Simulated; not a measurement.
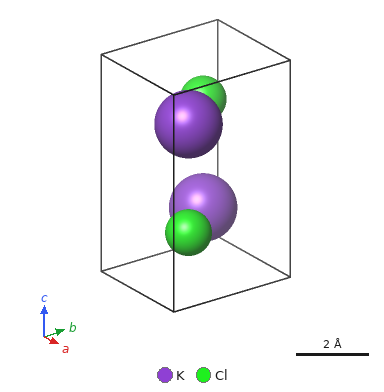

Spheres-only representation of a periodic structure, projected from a general direction. The frame is the conventional unit cell; atoms at its boundary are shown with their periodic copies.

KCl, space group P6_3/mmc (No. 194), a = 5.34 Å, b = 5.34 Å, c = 6.24 Å, α = 90.00°, β = 90.00°, γ = 120.00°.

Results below were computed with an electronic-structure code, DFT, PBE, plane waves, PAW; the settings were plane waves to 420 eV, a 6×6×4 mesh of k-points, no spin polarisation.

How large a gap does the method give, if there is one?

An insulator at this level, with a gap of 4.77 eV, direct.

What is the clamped-ion dielectric constant?

ε∞ averages 2.0.

The initial geometry was a structure type filled with these elements by a generator (whether the compound takes this form wasn't checked). Earlier steps of the study may have refined or changed the cell and positions. The program was used for an electronic-structure calculation on it.

The run behind this (4 atoms in its input) took 31 s of wall time on 2 threads (processor not recorded). The program was a development build.
